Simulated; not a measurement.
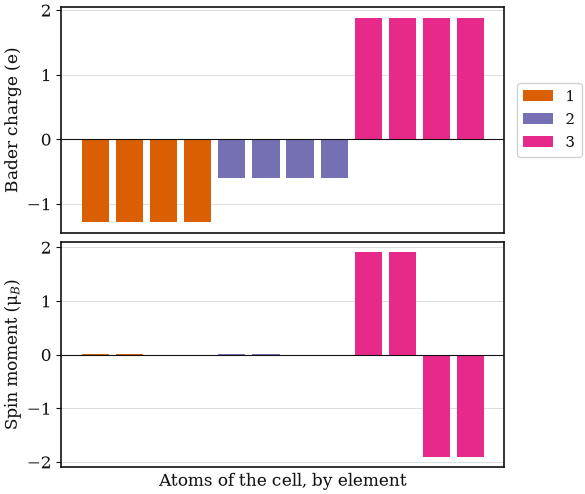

Bader charges of the atoms (positive: electrons lost), with their spin moments below.

System: VClO, space group Pmmn (No. 59), 12 atoms in the cell, a structure borrowed from another compound.

DFT with PBE, PAW plane waves, Ueff = 5.28 eV on V d, spin-polarised, 3×3×6 k mesh, Fermi-Dirac smearing of 0.1 eV.

Question: Which number is which element?

Answer: 1 is O; 2 is Cl; 3 is V. The Bader charges are V +1.88 e, Cl −0.60 e and O −1.29 e.

The structure was built from a prototype or by substitution, so it need not be a known phase. The atoms aren't at rest in this cell (largest force 1.8 eV/Å), so the relaxed material can differ. The cell is at 5 GPa in this functional.

Run time: the run behind this (12 atoms in its input) took 75 s (wall time) on 2 threads of Intel Xeon 6975P-C (Granite Rapids), with a peak memory of 1.1 GiB. The host was shared, so the time is rough. The program was a development build.
